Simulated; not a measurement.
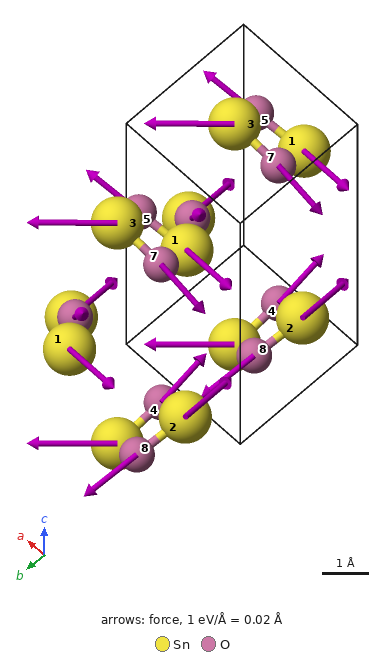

Starting geometry of solid SnO2 (built on the quartz_154 type) (coarse preliminary run) with the computed forces as purple arrows. Style: ball-and-stick. Shown: the cell of the calculation, repeated 1 × 2 × 1 with one cell outlined, from a free direction.

Case: quartz type (P3_221, No. 154).

These are results of DFT PBE, scalar-relativistic, plane waves, PAW, not measurements. Settings: plane-wave cutoff 420 eV; k-point mesh 6 × 6 × 4; occupations gaussian; smearing width 0.1 eV; no spin polarisation; cell and atoms relaxed; force threshold 0.04 eV/Å; at most 70 steps.

**What follows when this structure is relaxed?**

It isn't relaxed: the largest force vector, on Sn atoms, is 99.28 eV/Å. The final displacements have little in common with the starting forces (cosine between the two patterns −0.03). The largest moves relative to the cell, 1.35 Å, are those of O atoms. Largest moves by element: O 1.35 Å, Sn 0.14 Å. Cell: a = b 5.048 → 5.468 Å (+8.3 %), c 5.553 → 6.375 Å (+14.8 %). Volume +34.7 %. Some distances before and after: O–Sn 3.007 → 1.968 Å, O–Sn 1.340 → 1.976 Å. New near contacts form: O–Sn (3.01 → 1.97 Å). Bond angles that change, for instance: O–Sn–O 88.7° → 111.4°. The space group stays P3_221 (No. 154). The energy falls by 10475 meV per atom in 14 accepted moves (17 points after the start). The largest force component goes from 99 to 0.0028 eV/Å. Pressure: 268.80 GPa at the start and 0.10 GPa at the end. At 3 points the geometry stayed and the basis and grid were re-selected for the new cell (energy shift of 36.2 meV per atom at most each time). The run took 5.5 min on 1 thread of Arm Neoverse V1, with other jobs on the host, peak memory 0.44 GiB.
